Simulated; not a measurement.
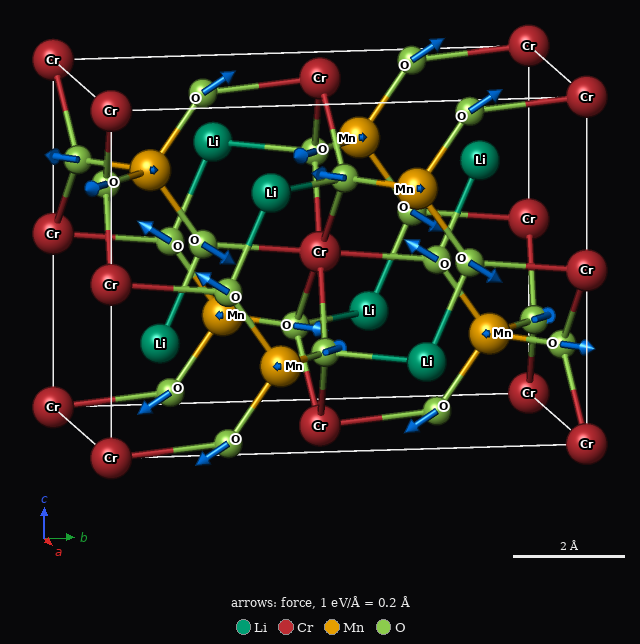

Starting geometry of crystalline LiMnCrO$_{4}$ (a generated structure, set up in Cmcm) with the computed forces as blue arrows. Style: ball-and-stick. Shown: the conventional cell (2 times the calculation's cell), slightly off an axis. Lengths and directions refer to the drawn axes.

The start is a swapped structure.

Method: DFT, PAW plane waves, PBE+U. (plane-wave cutoff 420 eV; k-point mesh 4 × 4 × 3; occupations fermi dirac; smearing width 0.1 eV; collinear spin; atoms relaxed in a fixed cell; force threshold 0.03 eV/Å; at most 60 steps)

Question: Is this structure relaxed? If not, where do the atoms go?

Answer: It isn't relaxed: the largest force vector, on O atoms, is 4.10 eV/Å. The atoms end up moving mostly along the starting forces (cosine between the two patterns 0.96). After 6 geometry steps the energy has fallen by 282 meV per atom. Largest force component: 3.2 eV/Å at the start, 0.0067 eV/Å at the end. The largest moves, 0.35 Å, are those of O atoms. Largest moves by element: O 0.35 Å, Mn 0.08 Å, Li 0.04 Å. Cr stays in place. The cell stays as it was. Near-neighbour distances that change, for instance: Mn–O 1.752 → 2.060 Å, Mn–O 1.687 → 1.975 Å, Cr–O 2.157 → 1.886 Å, Cr–O 2.187 → 2.071 Å. Among the angles between lasting bonds that change: O–Li–O 132.5° → 110.2°, Li–O–Cr 108.3° → 125.5°, O–Li–O 81.5° → 97.4°. The space group stays Cmcm (No. 63). Cost: 2.5 min on 2 threads of Arm Neoverse V1, with other jobs on the host, peak memory 0.77 GiB.
